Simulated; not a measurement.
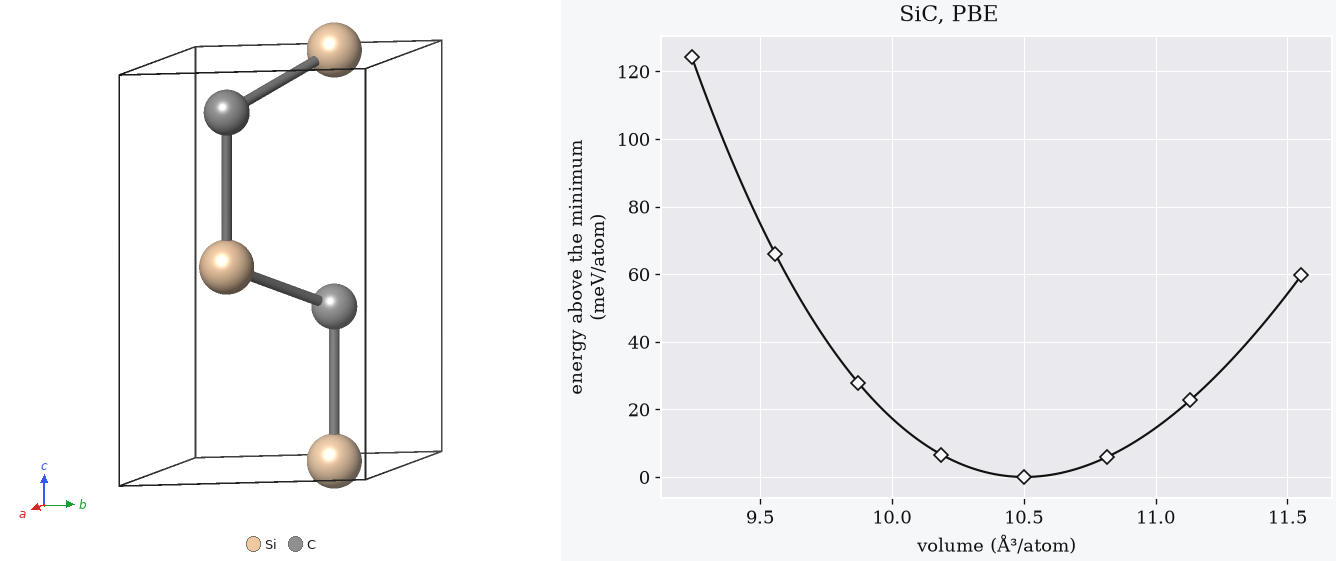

The plot gives the computed energy above the minimum against volume for SiC, space group P6_3mc (No. 186) (cell built by us, not taken from a database). The conventional cell is drawn beside the plot.

Starting cell:
```
Si C
1.0
     3.09185    0.00000    0.00000
    -1.54593    2.67762    0.00000
     0.00000    0.00000    5.07431
Si C
2 2
Direct
  0.66667 0.33333 0.50458
  0.33333 0.66667 0.00458
  0.66667 0.33333 0.88042
  0.33333 0.66667 0.38042
```

Calculation: third-order Birch-Murnaghan fit to density functional energies at scaled volumes of the given relaxed cell, shape and atoms relaxed at each volume (as far as symmetry leaves them free); energies count from the fitted minimum; plane waves with PAW datasets, Γ-centred k mesh. Level: PBE, no spin polarisation.

wave cutoff 420 eV; k mesh 12×12×6; occupations Gaussian; smearing width 0.02 eV.

From this curve and the settings, what does the calculation give for the pressure and gap on the k mesh at the same points?

The pressure falls from 34.97 GPa at volume 9.242 Å³/atom to −16.81 GPa at 11.553 Å³/atom, and changes sign near 10.50 Å³/atom. The gap on the k mesh stays open and runs from 2.075 eV at volume 9.242 Å³/atom to 2.470 eV at 11.553 Å³/atom.

| volume (Å³/atom) | pressure (GPa) | gap on the k mesh (eV) |
| --- | --- | --- |
| 9.242 | 34.97 | 2.075 |
| 9.557 | 24.20 | 2.138 |
| 9.872 | 14.92 | 2.198 |
| 10.187 | 6.91 | 2.255 |
| 10.502 | 0.01 | 2.307 |
| 10.817 | −5.94 | 2.358 |
| 11.132 | −11.07 | 2.404 |
| 11.553 | −16.81 | 2.470 |

Wall time of the runs with 4 atoms in the input, where recorded: PBE fixed-volume relaxation (7 runs), 10 to 21 s each; PBE cell relaxation, 23 s. They ran on one thread of AMD EPYC 7R43 (Zen 3). Launch command: `dft run input.yaml --threads 1 --pin off --max-ram 2560MiB --backend cpu --events-out ev --progress --plain --runs-dir out`. The times give a sense of scale, and aren't a controlled comparison. The hosts were shared, so the times are rough. The program was a development build.
